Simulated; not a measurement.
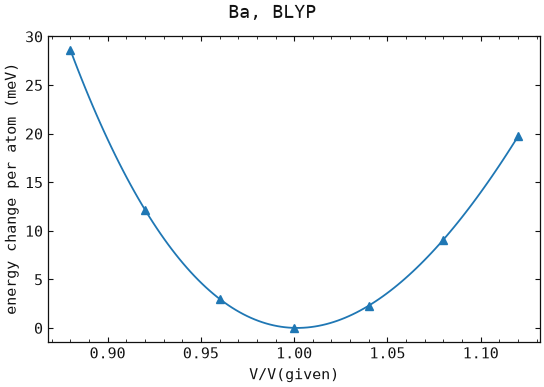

Plotted: energy change per atom against V/V(given) for Ba, space group P6_3/mmc (No. 194).

The given structure:
```cif
data_structure
_symmetry_space_group_name_H-M 'P 1'
_symmetry_Int_Tables_number 1
_cell_length_a 4.5626
_cell_length_b 4.5626
_cell_length_c 14.8924
_cell_angle_alpha 90.000
_cell_angle_beta 90.000
_cell_angle_gamma 120.000
_cell_volume 268.49
loop_
_atom_site_label
_atom_site_type_symbol
_atom_site_fract_x
_atom_site_fract_y
_atom_site_fract_z
_atom_site_occupancy
Ba1 Ba 0.00000 0.00000 0.00000 1
Ba2 Ba 0.00000 0.00000 0.50000 1
Ba3 Ba 0.33333 0.66667 0.25000 1
Ba4 Ba 0.66667 0.33333 0.75000 1
```

Calculation: plane-wave DFT, scalar-relativistic PAW made under PBE with cores redone for the functional, no dispersion; the given relaxed cell is scaled uniformly, energy at zero smearing counts from the unscaled cell, pressure at the given Fermi-Dirac smearing is positive in compression. Level: BLYP, no spin polarisation.

- wave cutoff: 420 eV
- smearing width: 0.1 eV
- k mesh: 9×9×3

V(given) is 67.12 Å³/atom.

This calculation gives: equilibrium volume 67.23 Å³/atom and bulk modulus 7.83 GPa.

Now the level changes from BLYP to LDA, each curve being scaled from that level's own relaxed cell. The second calculation uses k mesh 10×10×3. Predict the effect.

The equilibrium volume falls from 67.23 to 53.49 Å³/atom (−20 %) and the bulk modulus rises from 7.83 to 9.10 GPa (+16 %). As usual, the local density approximation binds more tightly than this gradient-corrected functional.

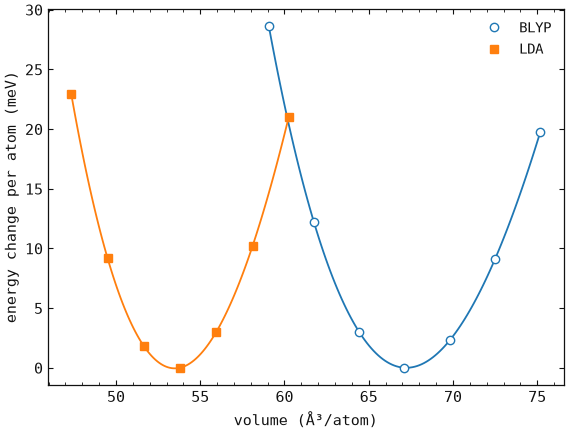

The two results together.

V0 and the bulk modulus come from third-order Birch–Murnaghan fits.

Time and hardware: 13 timed runs behind this (inputs of 4 atoms) took 4 to 7.5 s of wall time each (median 5.5 s), on 2 threads of Arm Neoverse V1. The hosts were shared, and the program was a development build.
